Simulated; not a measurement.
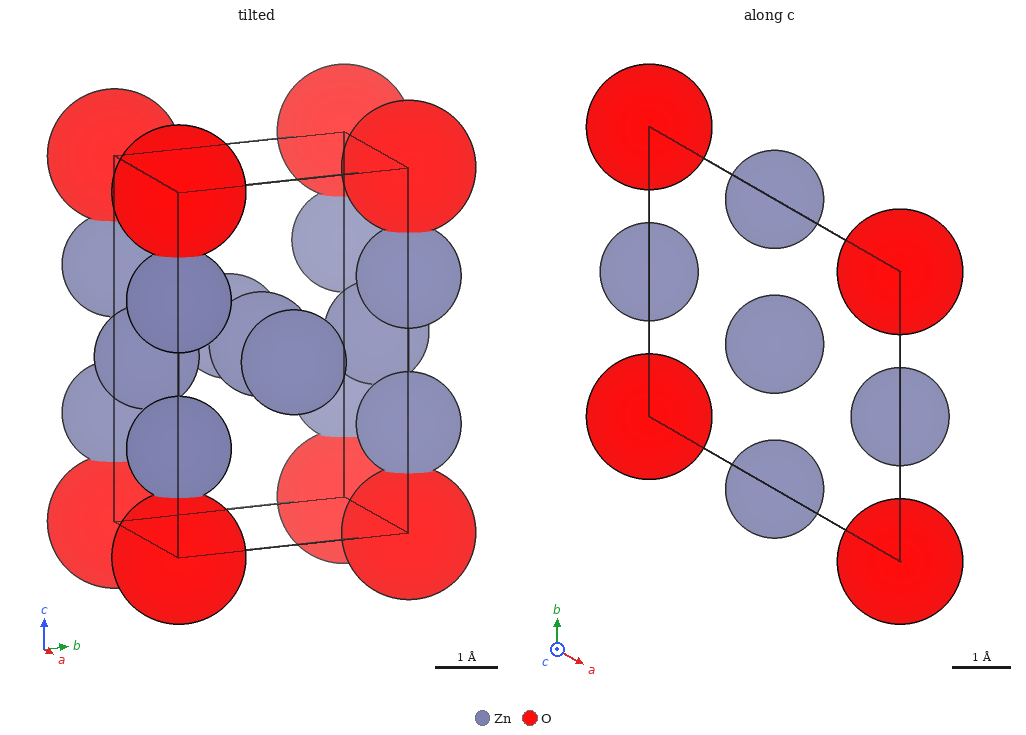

Shown here is a space-filling view of the crystal, taken slightly off an axis and along the c axis. The frame is the conventional unit cell; atoms at its boundary are shown with their periodic copies. Cell: a = 5.06 Å, b = 5.06 Å, c = 6.02 Å, α = 90.00°, β = 90.00°, γ = 120.00°.

The structure was taken from a random cell made by a generator, so it need not be a real form of the compound. Earlier steps of the study, as a rule a relaxation of our own, may have changed the cell and positions, so they can lie some per cent off the listed ones. A calculation with the program used it as input.

Question: Characterise what is shown.

Answer: The stoichiometry is Zn$_{5}$O. The atoms follow space group P6/mmm (No. 191); the Bravais lattice is primitive hexagonal. Cell content: 5 Zn, 1 O, that is 1 formula unit. O is coordinated by two Zn in a linear arrangement at about 1.8 Å. Zn takes two kinds of site: 2e with one O at about 1.8 Å; 3g with no bonds drawn. Some metal-metal contacts may not be counted.

Calculation details: unnamed code, DFT PBE, scalar-relativistic, plane waves, PAW; a plane-wave cutoff of 420 eV, the zone sampled with 12×12×6 points, Gaussian smearing of 0.1 eV, no spin polarisation.

Question: How large a gap does the method give, if there is one?

Answer: No gap: in this calculation bands cross the Fermi level.

Question: Give the Bader charge of each element.

Answer: Zn +0.02 to +0.54 e; O -1.13 e.

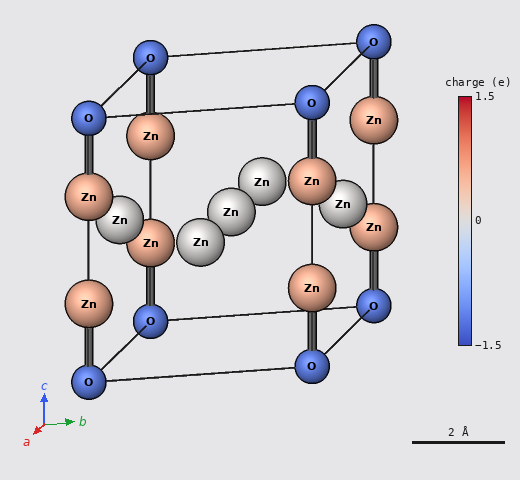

The atoms coloured by those charges. The run's cell of 6 atoms is drawn.

Question: Does the calculation find this structure at rest?

Answer: Yes. All forces vanish to within 0.01 eV/Å. The pressure is 0.0 GPa, close to zero.

Timing: the PBE single point behind this (6 atoms in its input) needed 4.5 min (wall time) on one thread of Intel Xeon at 2.5 GHz (Skylake/Cascade Lake), with a peak memory of 0.8 GiB. Command: `dft run input.yaml --threads 1 --pin off --max-ram 2560MiB --backend cpu --events-out ev --progress --plain --runs-dir out`. The host was shared, and the program was a development build.
